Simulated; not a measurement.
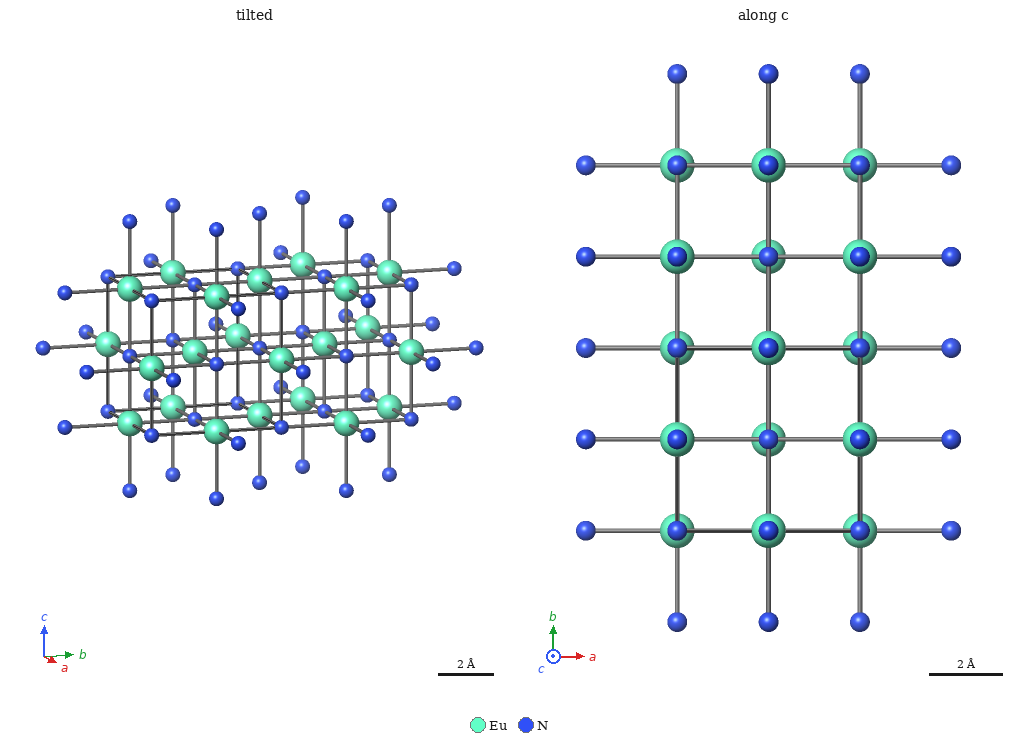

Crystal structure, ball-and-stick style, seen slightly off an axis and along the c axis. The drawing covers 1×2×1 cells, and the solid lines enclose one conventional unit cell. A few atoms beyond the faces are included.

Describe the arrangement of the atoms.

- Its composition is EuN.
- It is face-centred cubic, space group Fm-3m (No. 225).
- Prototype: rock salt (NaCl type).
- The cell holds 8 atoms (4 Eu, 4 N), Z = 4.
- Each Eu has six N in an octahedral arrangement at about 2.5 Å. N bonds to six Eu in an octahedral arrangement at about 2.5 Å.
- The bonds build a three-dimensional framework.

Provenance: a structure type known for this compound. Earlier steps of the study, as a rule a relaxation of our own, may have changed the cell and positions, so they can lie some per cent off the listed ones. It went into a calculation with the program.

Run time: a run of the HSE06 single point behind this (2 atoms in its input) needed 5.6 min of wall time on 2 threads of Arm Neoverse V1, with a peak memory of 2.4 GiB. The host was shared with other jobs. The program was a development build.
